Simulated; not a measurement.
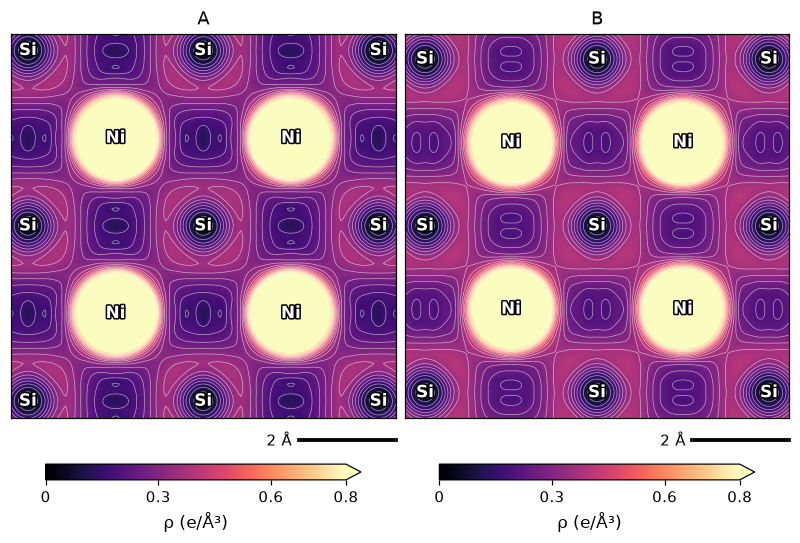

SiNi₃. The valence electron density of two cells that differ in size and shape, on the (100) plane of each (indices in the axes of the calculation cell), at one length scale and on one colour scale: A has 11.9 Å³ an atom and B 10.9.

Computed with an electronic-structure code, DFT, PBE, plane-wave PAW, default files, scalar-relativistic.

The larger cell:

```
Si Ni
1.0
     3.62075    0.00000    0.00000
     0.00000    3.62075    0.00000
     0.00000    0.00000    3.62075
Si Ni
1 3
Direct
  0.00000 0.00000 0.00000
  0.00000 0.50000 0.50000
  0.50000 0.00000 0.50000
  0.50000 0.50000 0.00000
```

The smaller cell: a = 3.551 Å, b = 3.551 Å, c = 3.445 Å, α = 90.00°, β = 90.00°, γ = 90.00°.

What changes from the larger cell to the smaller?

From the larger cell to the smaller, the shortest Si–Ni contact goes from 2.56 to 2.47 Å, and the density at its midpoint from 0.31 to 0.36 e/Å³; the pressure goes from −16 to −1.5 GPa.

Of two timed runs behind this (inputs of 4 atoms), the shorter took 20 s of wall time and the longer 41 s, on one thread of Intel Xeon 6975P-C (Granite Rapids). The hosts were shared, so the times are rough. The program was a development build.
